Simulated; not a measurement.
The structure in question:

```
Th N
1.0
     3.97569    0.00000    0.00000
    -1.98785    3.44305    0.00000
     0.00000    0.00000   28.10174
Th N
9 12
Direct
  0.00000 0.00000 0.00000
  0.00000 0.00000 0.22210
  0.66667 0.33333 0.11123
  0.66667 0.33333 0.33333
  0.66667 0.33333 0.55543
  0.33333 0.66667 0.44457
  0.33333 0.66667 0.66667
  0.33333 0.66667 0.88877
  0.00000 0.00000 0.77790
  0.00000 0.00000 0.13200
  0.66667 0.33333 0.20133
  0.33333 0.66667 0.04327
  0.33333 0.66667 0.29007
  0.66667 0.33333 0.46533
  0.33333 0.66667 0.53467
  0.00000 0.00000 0.37660
  0.00000 0.00000 0.62340
  0.33333 0.66667 0.79867
  0.00000 0.00000 0.86800
  0.66667 0.33333 0.70993
  0.66667 0.33333 0.95673
```

Q: Summarise the structure in words.

A: Chemical formula Th₃N₄. The atoms follow space group R-3m (No. 166); the Bravais lattice is rhombohedral (trigonal R). Cell content 9 Th, 12 N; Z = 3. Th takes two kinds of site: 3a with six N in a distorted octahedral arrangement at 2.60 Å; 6c with seven N at 2.37 to 2.99 Å. N takes two kinds of site: 6c with four Th in a distorted tetrahedral arrangement at 2.37 to 2.53 Å; 6c with six Th in a distorted octahedral arrangement at 2.60 to 2.99 Å. The bonds build a three-dimensional framework.

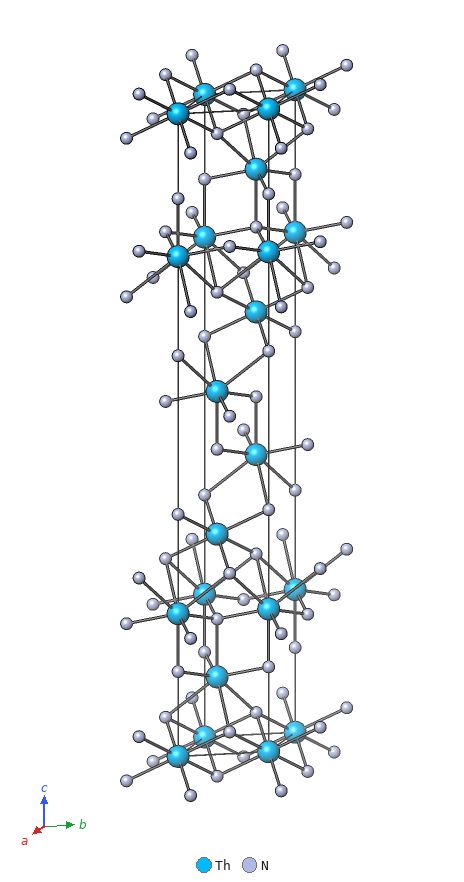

The figure gives a ball-and-stick picture of the atoms, viewed slightly off an axis. Lines trace the edges of the conventional unit cell. A few atoms beyond the faces are included.

Starting structure: a structure type known for this compound. Earlier steps of the study may have refined or changed the cell and positions. It went into a calculation with the program.

At this level of theory the cell isn't at rest (stretched, at -11 GPa and force components up to 0.7 eV/Å), so its distances can differ from those at equilibrium, the more so the softer the solid.

Time and hardware: a run of the PBE single point behind this (7 atoms in its input) needed 2.3 s (wall time) on 4 threads of Arm Neoverse V2. Launch command: `dft run input.yaml --threads 4 --pin off --max-ram 6144MiB --backend cpu --events-out ev --progress --plain --runs-dir out`. The host was shared, so the time is rough. The program was a development build.
